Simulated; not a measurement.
# Single-point calculation of NiGe$_{3}$

NiGe$_{3}$ (Fm-3m, 4 atoms in the cell), computed with DFT PBEsol, scalar-relativistic, plane waves, PAW, spin-polarised.

The structure was built on a prototype by a generator; it need not be a known phase. It belongs to a series of runs on one base structure; here: large parallel starting moments. Figures and captions count atoms from 1; the log counts them from 0 in places.

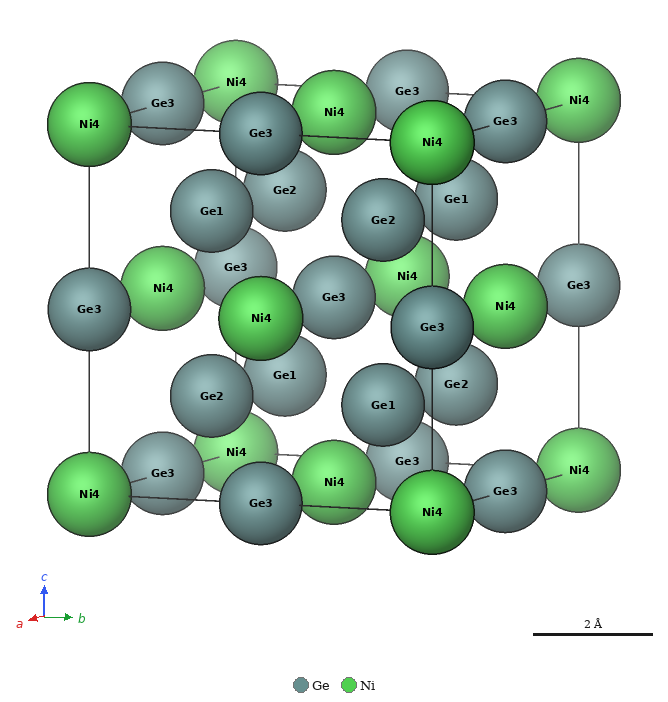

The structure (spheres-only view of the cell 4 times as large as that of the calculation, set on its symmetry axes, seen slightly off an axis; atoms are numbered from 1 in the order of the input). An atom can appear more than once, as a periodic image.

### Results in brief

| quantity | value |
| --- | --- |
| outcome | converged |
| space group (tolerance 0.01 Å) | Fm-3m (225) |
| electrons treated | 60 |
| free energy | −18564.4727 eV |
| Fermi energy | 13.380 eV |
| gap on the k-point mesh | none (metallic) |
| net moment of the cell | 0.00 μB |
| integrated absolute moment | 0.00 μB |
| pressure | 0.00 GPa |
| largest force (length of the vector) | under 0.001 eV/Å |
| hardware | 1 thread of Arm Neoverse V1, 24 GiB of memory available, shared host |
| wall time | 47 s |
| peak memory | 0.5 GiB |

### Remarks

Warnings of the run: starting moments were lost or changed.

### The input
```yaml
crystal:
  lattice:
    - [0.0, 3.1530310228, 3.1530310228]
    - [3.1530310228, 0.0, 3.1530310228]
    - [3.1530310228, 3.1530310228, 0.0]
  atoms:
    - { symbol: Ge, position: [0.25, 0.25, 0.25] }
    - { symbol: Ge, position: [0.75, 0.75, 0.75] }
    - { symbol: Ge, position: [0.5, 0.5, 0.5] }
    - { symbol: Ni, position: [0.0, 0.0, 0.0], spin: 2.5 }
basis:
  ecutwfc: 420
kpoints:
  mp_grid: { grid: [12, 12, 12] }
hamiltonian:
  xc: pbesol
scf:
  occupations: { method: gaussian, width: 0.1 }
  lower_state_search: "off"
output:
  forces: true
  stress: true
  eigenvalues: true
  populations: true
magnetization:
  spin_polarized: true
```

Run as:
```bash
dft run input.yaml --threads 1 --pin off --max-ram 2560MiB --backend cpu --events-out ev --progress --plain --runs-dir out
```

### Output
```
Engine: dft, aarch64-unknown-linux-gnu
Pseudopotentials: kind: paw
Pseudopotential: Ge, paw, valence charge 14, recommended cutoff 420 eV (normal), Ge.paw
Pseudopotential: Ni, paw, valence charge 18, recommended cutoff 420 eV (normal), Ni.paw
Functional definition: PBEsol
  exchange = pbesol_x
  correlation = pbesol_c
Crystal: 4 atoms, lattice volume = 62.692 Å³
Basis set: ecut = 420 eV, 1243 PW (Γ), exchange–correlation on 60×60×60 points (8 copies of the dense FFT grid, shifted against one another)
Bands: 38, of which v1, the nominal top of the filled ones, is band 30 counted from 1 (29 counted from 0)
Symmetry: 48 space group operations
Space group: Fm-3m (ITA 225), of the structure as read, at distance tolerance 4.0e-5 Å
Magnetic group: BNS 225.116 (UNI 1618), of the structure as read, at distance tolerance 4.0e-5 Å
k-points: 72 of 1728
Non-local potential: Ge, projectors of the file, l = 0: 2, l = 1: 2, l = 2: 3, l = 3: 1
Non-local potential: Ni, projectors of the file, l = 0: 3, l = 1: 2, l = 2: 3, l = 3: 1
PAW form: soft (Blöchl's): semilocal exchange-correlation on the pseudo side does not see the compensation charge
PAW frozen core: Ge, regenerated for the run's functional, and the local potential with it (the file was generated under x = pbe(κ = 0.804, μ = 0.2195149727645171), c = pbe(β = 0.06672455060314922))
PAW frozen core: Ni, regenerated for the run's functional, and the local potential with it (the file was generated under x = pbe(κ = 0.804, μ = 0.2195149727645171), c = pbe(β = 0.06672455060314922))
PAW one-centre angular grid: Ge, 590 points (default); XC on 64 Gauss nodes
PAW one-centre angular grid: Ni, 590 points (default); XC on 64 Gauss nodes
Initial density: superposition of atomic densities (chi_scale 0.1, normalization cell)
Starting moments: Σ|m| = 2.5 μB on 1 of 4 sites
Initial wavefunctions: pseudopotential atomic-orbital guess
Functional: x = pbesol(κ = 0.804, μ = 0.12345679012345678), c = pbesol(β = 0.046)
SCF iter   1: F=—  HF=-18564.937863 eV  |F-HF|=—  |Δ(HF+E_count)|=         —  Δρ=1.92e-1 (↑5.12e-2 ↓1.92e-1)  dr2=1.21e1  dr2_m=8.32e0  M=0.298 μB ∫|m|=0.411 μB  β_m=0.30  ethr=3.10e-3  ⟨swp⟩=5.4  Hψ=18305  notcnv=0
preconditioner: auto → Kerker (q_TF=auto, 2.708 Å⁻¹)  [metal: Δε(μ)=0.005 eV  Ē_g=20.165 eV  σ=0.100 eV  W_gap=0.03  n_scr=14 (ndim 8)  ℏωp=33.8 eV  f_vac=0.000  D(μ)=1.45/eV (n_scr^D=14)]
spin=Collinear: Kerker preconditioning applied to the charge; magnetization (m = ρ↑ − ρ↓) channel mixes plain (no charge-response kernel on spin).
SCF iter   2: F=—  HF=-18564.527775 eV  |F-HF|=—  |Δ(HF+E_count)|=   4.10e-1  Δρ=9.07e-2 (↑9.07e-2 ↓1.95e-2)  dr2=2.18e0  dr2_m=1.48e0  M=0.777 μB ∫|m|=1.018 μB  β_m=0.30  ethr=3.10e-3  ⟨swp⟩=2.9  Hψ=12243  notcnv=0  defer=346
SCF iter   3: F=—  HF=-18564.429856 eV  |F-HF|=—  |Δ(HF+E_count)|=   9.79e-2  Δρ=8.83e-2 (↑4.25e-2 ↓8.83e-2)  dr2=2.01e0  dr2_m=2.41e0  M=0.316 μB ∫|m|=0.516 μB  β_m=0.30  ethr=3.10e-3  ⟨swp⟩=2.0  Hψ=8397  notcnv=0  defer=339
SCF iter   4: F=—  HF=-18565.703519 eV  |F-HF|=—  |Δ(HF+E_count)|=    1.27e0  Δρ=1.21e-1 (↑1.10e-1 ↓1.21e-1)  dr2=2.88e1  dr2_m=1.88e-2  M=1.117 μB ∫|m|=1.387 μB  β_m=1.00  ethr=3.10e-3  ⟨swp⟩=3.0  Hψ=8297  notcnv=0  defer=333
SCF iter   5: F=—  HF=-18564.328500 eV  |F-HF|=—  |Δ(HF+E_count)|=    1.38e0  Δρ=6.62e-2 (↑3.47e-2 ↓6.62e-2)  dr2=6.34e-1  dr2_m=1.46e0  M=0.293 μB ∫|m|=0.563 μB  β_m=0.30  ethr=3.10e-3  ⟨swp⟩=2.4  Hψ=8403  notcnv=0  defer=337
SCF iter   6: F=—  HF=-18564.348678 eV  |F-HF|=—  |Δ(HF+E_count)|=   2.02e-2  Δρ=3.74e-2 (↑3.74e-2 ↓2.70e-2)  dr2=5.17e-2  dr2_m=5.95e-1  M=0.360 μB ∫|m|=0.607 μB  β_m=0.30  ethr=1.06e-3  ⟨swp⟩=2.1  Hψ=7407  notcnv=0  defer=330
SCF iter   7: F=—  HF=-18564.384942 eV  |F-HF|=—  |Δ(HF+E_count)|=   3.63e-2  Δρ=2.98e-2 (↑2.98e-2 ↓2.52e-2)  dr2=1.06e-2  dr2_m=4.34e-1  M=0.303 μB ∫|m|=0.520 μB  β_m=0.30  ethr=8.62e-5  ⟨swp⟩=1.4  Hψ=5303  notcnv=0  defer=330
SCF iter   8: F=—  HF=-18564.407849 eV  |F-HF|=—  |Δ(HF+E_count)|=   2.29e-2  Δρ=2.35e-2 (↑2.28e-2 ↓2.35e-2)  dr2=1.55e-4  dr2_m=3.08e-1  M=0.263 μB ∫|m|=0.448 μB  β_m=0.30  ethr=1.76e-5  ⟨swp⟩=2.0  Hψ=7614  notcnv=0  defer=330
SCF iter   9: F=—  HF=-18564.427575 eV  |F-HF|=—  |Δ(HF+E_count)|=   1.97e-2  Δρ=2.29e-2 (↑1.71e-2 ↓2.29e-2)  dr2=1.67e-2  dr2_m=2.30e-1  M=0.223 μB ∫|m|=0.379 μB  β_m=0.30  ethr=2.59e-7  ⟨swp⟩=2.4  Hψ=9651  notcnv=0  defer=330
Mixer restart at iter 9: flushing history
spin-set hold released at iteration 9 (site moments contracting): the magnetisation degrees of freedom join the quasi-Newton model from the next iteration; the mixer history was flushed
SCF iter  10: F=—  HF=-18564.440702 eV  |F-HF|=—  |Δ(HF+E_count)|=   1.31e-2  Δρ=1.67e-2 (↑1.67e-2 ↓1.51e-2)  dr2=9.39e-4  dr2_m=1.46e-1  M=0.211 μB ∫|m|=0.343 μB  β_m=0.65  ethr=2.59e-7  ⟨swp⟩=2.5  Hψ=10130  notcnv=0  defer=330
SCF iter  11: F=—  HF=-18564.602130 eV  |F-HF|=—  |Δ(HF+E_count)|=   1.61e-1  Δρ=4.01e-2 (↑1.91e-2 ↓4.01e-2)  dr2=1.59e0  dr2_m=6.44e-2  M=0.055 μB ∫|m|=0.129 μB  β_m=0.27  ethr=2.59e-7  ⟨swp⟩=4.5  Hψ=15924  notcnv=0  defer=331  recentre
SCF iter  12: F=—  HF=-18564.464736 eV  |F-HF|=—  |Δ(HF+E_count)|=   1.37e-1  Δρ=8.24e-3 (↑8.24e-3 ↓6.82e-3)  dr2=6.05e-4  dr2_m=3.25e-2  M=0.118 μB ∫|m|=0.185 μB  β_m=0.72  ethr=2.59e-7  ⟨swp⟩=4.2  Hψ=17109  notcnv=0  defer=336
SCF iter  13: F=—  HF=-18564.473172 eV  |F-HF|=—  |Δ(HF+E_count)|=   8.44e-3  Δρ=3.41e-3 (↑3.41e-3 ↓1.68e-3)  dr2=1.21e-2  dr2_m=4.55e-4  M=0.019 μB ∫|m|=0.031 μB  β_m=0.86  ethr=2.59e-7  ⟨swp⟩=2.9  Hψ=10356  notcnv=0  defer=336
SCF iter  14: F=—  HF=-18564.473041 eV  |F-HF|=—  |Δ(HF+E_count)|=   1.32e-4  Δρ=2.02e-3 (↑1.19e-3 ↓2.02e-3)  dr2=4.88e-3  dr2_m=1.03e-4  M=-0.008 μB ∫|m|=0.010 μB  β_m=0.74  ethr=2.59e-7  ⟨swp⟩=2.0  Hψ=9422  notcnv=0  defer=336
SCF iter  15: F=—  HF=-18564.472703 eV  |F-HF|=—  |Δ(HF+E_count)|=   3.37e-4  Δρ=3.97e-4 (↑3.97e-4 ↓1.48e-4)  dr2=1.48e-4  dr2_m=9.95e-6  M=-0.002 μB ∫|m|=0.003 μB  β_m=0.87  ethr=2.59e-7  ⟨swp⟩=2.0  Hψ=9492  notcnv=0  defer=336
SCF iter  16: F=—  HF=-18564.472700 eV  |F-HF|=—  |Δ(HF+E_count)|=   3.22e-6  Δρ=1.29e-4 (↑1.29e-4 ↓9.20e-5)  dr2=2.50e-5  dr2_m=3.06e-7  M=-0.000 μB ∫|m|=0.001 μB  β_m=0.94  ethr=2.47e-7  ⟨swp⟩=1.1  Hψ=5153  notcnv=0  defer=336
SCF iter  17: F=—  HF=-18564.472699 eV  |F-HF|=—  |Δ(HF+E_count)|=   6.78e-7  Δρ=1.94e-5 (↑1.94e-5 ↓9.79e-6)  dr2=4.45e-7  dr2_m=2.15e-8  M=-0.000 μB ∫|m|=0.000 μB  β_m=0.73  ethr=4.16e-8  ⟨swp⟩=1.3  Hψ=5193  notcnv=0  defer=336
iter 18 did not close the SCF: its close was put off for a magnetic moment that had not settled (scf_convergence_deferred on its scf_iter line)
SCF iter  18: F=-18564.472699 eV  HF=-18564.472699 eV  |F-HF|=1.30e-8  |Δ(HF+E_count)|=   9.87e-8  Δρ=7.79e-6 (↑7.79e-6 ↓2.73e-6)  dr2=2.04e-8  dr2_m=1.55e-8  M=-0.000 μB ∫|m|=0.000 μB  β_m=0.84  ethr=1.67e-10  ⟨swp⟩=7.9  Hψ=24283  notcnv=0
iter 19 did not close the SCF: its close was put off for a magnetic moment that had not settled (scf_convergence_deferred on its scf_iter line)
SCF iter  19: F=-18564.472699 eV  HF=-18564.472699 eV  |F-HF|=3.61e-9  |Δ(HF+E_count)|=   4.69e-9  Δρ=1.64e-6 (↑9.48e-7 ↓1.64e-6)  dr2=3.72e-9  dr2_m=1.08e-10  M=-0.000 μB ∫|m|=0.000 μB  β_m=0.88  ethr=3.41e-11  ⟨swp⟩=2.0  Hψ=13427  notcnv=0
SCF iter  20: F=-18564.472699 eV  HF=-18564.472699 eV  |F-HF|=1.13e-10  |Δ(HF+E_count)|=  1.56e-10  Δρ=2.19e-7 (↑1.96e-7 ↓2.19e-7)  dr2=9.52e-11  dr2_m=8.84e-13  M=-0.000 μB ∫|m|=0.000 μB  ethr=6.20e-12  ⟨swp⟩=1.2  Hψ=11589  notcnv=0
WARN: the starting moments were not kept: the SCF closed with an absolute magnetisation of 1.2e-6 μB, where they sum to 2.5 μB in size (1 site). That is at most 0.1 of that sum. Measured as dr2_m measures the in/out step, that magnetisation stands 2.6e-13 eV from none, at or under the dr2_threshold of 1.0e-7 eV: it is no larger than a step whose dr2_m would equal this threshold. The system may hold no moment; this SCF shows only that its start led to no more than that. To try another start: raise the starting moments (crystal.atoms[].spin, magnetization.per_species, magnetization.initial_magnetization, or on a non-collinear deck that types none of these the spinor_matrix: blocks that start its atoms; where the total moment is fixed, keep their sum and leave initial_magnetization as it is; typed ones take the place of any that the run laid by itself, positive ones on a crystal's lanthanoids without a Hubbard term where scf.initial_density.shell_occupations: [] is typed) or, if the notice of its spin-set hold's release reads "site moments contracting" or "site moments show no strong build", lengthen the hold (scf.mixing.spin_hold: { on: { confirm: 4 } }). Each may lead to a state that holds a moment. A second SCF, from the converged charge density, with the starting moments and any scf.initial_density.shell_occupations laid on it anew, would have followed, and was not run: the deck does not ask for one (magnetization.retry_lost_moments is false, the default). To let it run, set magnetization.retry_lost_moments: true and run the deck again, where that key's refused combinations let it; where memory then withholds it, that run's warning says so.
SCF 1 converged in 20 iterations: F = -18564.472699 eV  dr2 = 9.52e-11
  greatest PAW one-centre occupation: 1.001 electrons in one spin orbital (limit 2), on the Ni atom at site 3 (counted from 0), in its partial waves of l = 1
```

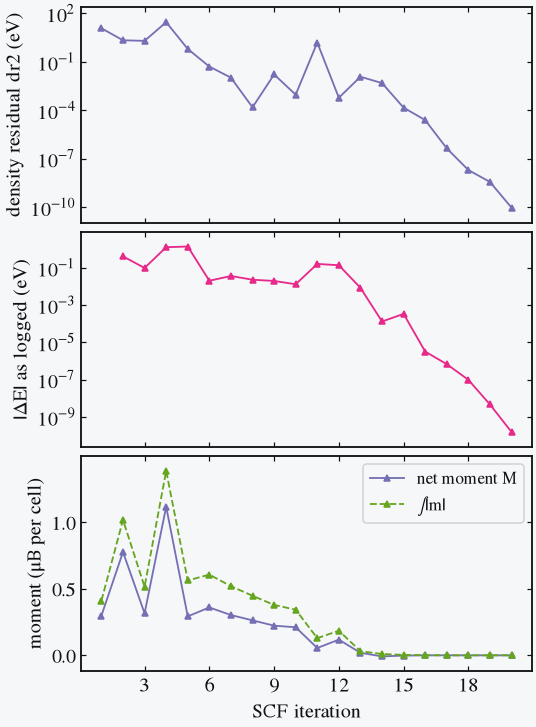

Convergence of the self-consistent field: density residual dr2, size of the energy change and magnetic moment against the SCF iteration. The residual falls unevenly and jumps up by a factor of two or more 4 times on the way down. The net moment goes from 0.3 to 0.0 μB per cell, with excursions between 0.0 and 1.1 on the way, and ∫|m| falls to zero.

```
SCF converged after 20 iterations
Magnetization: -0.0000 μB (30.0000 up, 30.0000 down)
Absolute magnetization: 0.0000 μB (∫|ρ↑−ρ↓|, with the PAW one-centre terms)
Spin contamination: 0.0000 ħ² per cell (⟨S²⟩ above its minimum at these occupations)
Per-site moments (μB) at R_I (Å): [(-1.692848809034062e-7, 1.126374547924408), (-1.6928488081711411e-7, 1.1263745479244078), (-1.6403253909108073e-7, 1.1263745479244078), (2.4344053829346955e-7, 1.126374547924408)]
Free energy (F): -18564.472699 eV
Harris-Foulkes:  -18564.472699 eV  (|F-HF|=1.13e-10)
Internal energy: -18564.460048 eV  (E = F + TS)
E sigma→0 (E₀):  -18564.466373 eV
Entropy (-TS):   -0.012652 eV (-3.163 meV/atom)
Fermi energy:    13.380322 eV
--- Per-component energies (eV) ---
  E_band       = -612.456864
  E_kinetic    = 618.867393
  E_local      = -10061.015198  (includes V_loc(G=0)·N_el)
  E_nonlocal   = 1896.297149
  E_hartree    = 4348.001651
  E_xc         = -310.513713
  E_vxc        = -304.584508  (∫ρ·V_xc dr)
  E_paw        = -7529.492654  (= ΣΔE_a)
  E_vpaw       = -1458.025615  (= ΣTr[D̂ρ^β])
  E_aug_tail   = 0.001091  (compensation charges beyond the density's cutoff)
  E_ewald      = -7529.556864
  E_core_change = 2.951098  (= ΣΔE_core)
  E_smearing   = -0.012652  (= −TS)
  E_closure    = -0.000000  (closes the sum)
  Σ components = -18564.472699   (vs F -18564.472699, Δ=0.00e0)
--- Forces (eV/Å), atoms counted from 1 ---
  atom   1  Ge    -0.00000000     0.00000000     0.00000000
  atom   2  Ge    -0.00000000    -0.00000000     0.00000000
  atom   3  Ge     0.00000000    -0.00000000     0.00000000
  atom   4  Ni    -0.00000000     0.00000000    -0.00000000
  max |Σ_I F_I| component: 8.33e-17 eV/Å
--- Stress (GPa, compression-positive) ---
       -0.002037      -0.000000       0.000000
        0.000000      -0.002037      -0.000000
        0.000000       0.000000      -0.002037
  P = ⅓ Tr σ = -0.0020 GPa (-0.020 kbar)
--- Band table (eV; the first three rows and the last of 144) ---
  k-point 0 ↑: bands = ["-89.1883", "-49.7539", "-49.7539", "-49.7539", "-11.4928", "-11.4928", "-11.4928", "-11.4757", "-11.4757", "-11.3089", "-11.3089", "-11.3089", "-11.2939", "-11.2939", "-11.2413", "-11.2413", "-11.2413", "-11.2306", "-11.2306", "-0.2516", "8.3661", "9.9749", "9.9749", "9.9749", "10.3226", "11.6622", "11.6622", "11.9986", "11.9986", "11.9986", "14.0050", "14.0050", "14.0050", "15.3619", "15.3619", "15.3619", "18.4469", "19.5958"]
  k-point 1 ↑: bands = ["-89.1883", "-49.7539", "-49.7539", "-49.7539", "-11.4937", "-11.4937", "-11.4930", "-11.4745", "-11.4745", "-11.3079", "-11.3079", "-11.3061", "-11.2931", "-11.2931", "-11.2439", "-11.2422", "-11.2422", "-11.2315", "-11.2315", "-0.1752", "7.9456", "9.6668", "9.9448", "9.9448", "10.4059", "11.4418", "11.4418", "12.2621", "12.2621", "12.5057", "13.9467", "13.9534", "13.9534", "15.3385", "15.3385", "15.5015", "18.9545", "19.9426"]
  k-point 2 ↑: bands = ["-89.1883", "-49.7539", "-49.7539", "-49.7539", "-11.4960", "-11.4960", "-11.4933", "-11.4712", "-11.4712", "-11.3049", "-11.3049", "-11.2988", "-11.2912", "-11.2912", "-11.2513", "-11.2449", "-11.2449", "-11.2337", "-11.2337", "0.0531", "6.9922", "8.9752", "9.8521", "9.8521", "11.1153", "11.2340", "11.2340", "12.4516", "12.5772", "12.5772", "13.7085", "13.7085", "14.3505", "15.5174", "15.5174", "16.1890", "20.1813", "20.8473"]
  k-point 71 ↓: bands = ["-89.1883", "-49.7539", "-49.7539", "-49.7539", "-11.5084", "-11.4976", "-11.4976", "-11.4579", "-11.4499", "-11.2995", "-11.2995", "-11.2991", "-11.2886", "-11.2740", "-11.2585", "-11.2585", "-11.2504", "-11.2504", "-11.2289", "3.6146", "3.9958", "3.9958", "6.9194", "10.8374", "10.8374", "11.6266", "11.6759", "12.0660", "13.1666", "13.2520", "13.2520", "14.7659", "17.7983", "18.8389", "19.2939", "19.2939", "22.2855", "22.3600"]
--- Löwdin populations: 4 sites ---
  site symbol       q [e]    m [muB]
     0     Ge     14.1144    -0.0000
     1     Ge     14.1144    -0.0000
     2     Ge     14.0190    -0.0000
     3     Ni     17.4792     0.0000
  spilling = 0.004551 (of n_electrons = 60.000000)
```

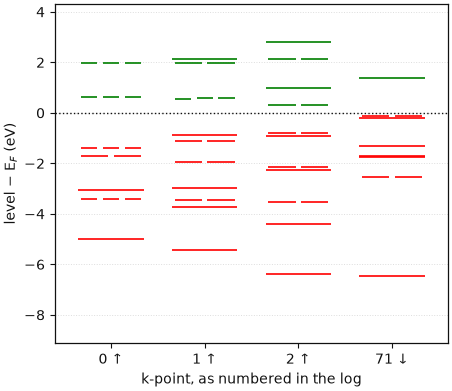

Kohn–Sham levels near the Fermi level (dotted) at the few k-points that the log prints; levels within 0.02 eV of each other stand side by side. The system is metallic on the full mesh.
